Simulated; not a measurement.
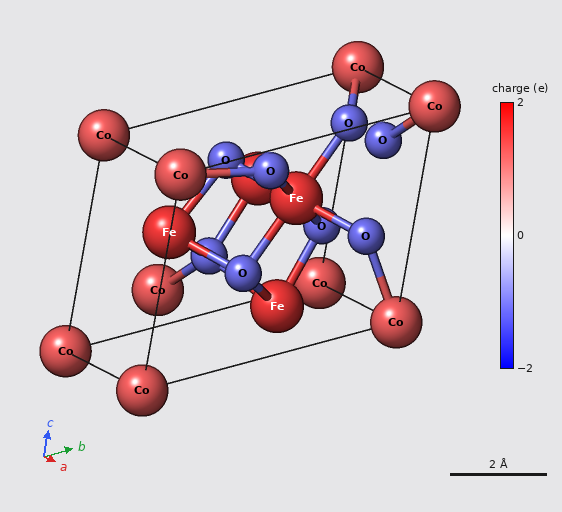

Structure drawing (ball-and-stick), viewed slightly off an axis. Atoms at the boundary of the simulation cell (the box) are drawn once for each face, edge or corner they touch. The atoms of this Fe$_{2}$CoO$_{4}$ cell are coloured by their Bader charge.

Computational set-up: unnamed code, DFT, PAW plane waves, r2SCAN, wavefunction cutoff 500 eV, a 7×7×7 k-point mesh, Fermi-Dirac smearing of 0.1 eV, no spin polarisation (a spin-restricted run, not always the ground state). The pressure of the cell is -10 GPa.

Q: Describe the charge distribution among the elements.

A: Most positive: Fe; most negative: O. Charges: about Fe +1.5 e; Co +1.2 e; O -1.1 e.

Provenance: a generated cell, made by putting these elements into a known structure type (the compound may or may not exist in this form); not relaxed. The program was used for an electronic-structure calculation on it.

At this level of theory the cell isn't at rest (stretched, at -10 GPa), so its distances can differ from those at equilibrium, the more so the softer the solid.

Timing: the run behind this (14 atoms in its input) needed 2 min of wall time on one thread (processor not recorded). The program was a development build.
